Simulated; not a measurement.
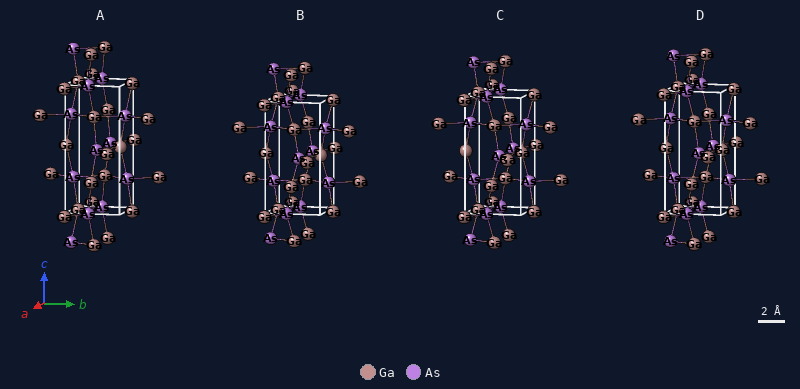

4 geometries from one relaxation of a crystal of GaAs (a generated structure, set up in P4_322) (coarse preliminary run), in shuffled order. A ball-and-stick model of the cell of the calculation, seen slightly off an axis.

The calculation used DFT PBE, scalar-relativistic, plane waves, PAW. (plane-wave cutoff 420 eV; k-point mesh 4 × 4 × 2; occupations gaussian; smearing width 0.1 eV; no spin polarisation; cell and atoms relaxed; force threshold 0.04 eV/Å; at most 70 steps)

> Order the frames from highest to lowest energy.

B, C, D, A. They are steps 0, 1, 2, 8, at +2.064 eV per cell of the calculation, +0.643 eV per cell of the calculation, +0.126 eV per cell of the calculation relative to the last. The energy falls by 2.064 eV per cell of the calculation in 5 accepted moves (8 points after the start). The largest force component goes from 0.32 to 0.019 eV/Å. The pressure goes from 16.62 to −0.01 GPa. The line search rejected the trial step at point 4 of the run, counted from 0. The SCF was repeated twice at an unchanged geometry on a basis and grid sized afresh for the cell, which shifted the energy by 24.6 meV per cell of the calculation at most. The largest moves relative to the cell, 0.15 Å, are those of As atoms. By element the largest moves are As 0.15 Å, Ga 0.01 Å. The volume changes by +11.7 %, with a = b 4.356 → 4.297 Å (−1.4 %), c 8.688 → 9.971 Å (+14.8 %). Among the contacts that change: As–As 3.232 → 3.583 Å, As–Ga 2.278 → 2.557 Å, As–Ga 2.490 → 2.540 Å. Bond angles that change, for instance: Ga–As–Ga 155.4° → 165.2°, As–Ga–As 122.0° → 115.5°, Ga–As–Ga 122.0° → 115.5°. The space group stays P4_322 (No. 95).

Timing: the PBE cell relaxation behind this (8 atoms in its input) took 2.2 min (wall time) on one thread of Arm Neoverse V1, with a peak memory of 0.43 GiB. Command: `dft run input.yaml --threads 1 --pin off --max-ram 2560MiB --backend cpu --events-out ev --progress --plain --runs-dir out`. The host was shared with other jobs. The program was a development build.
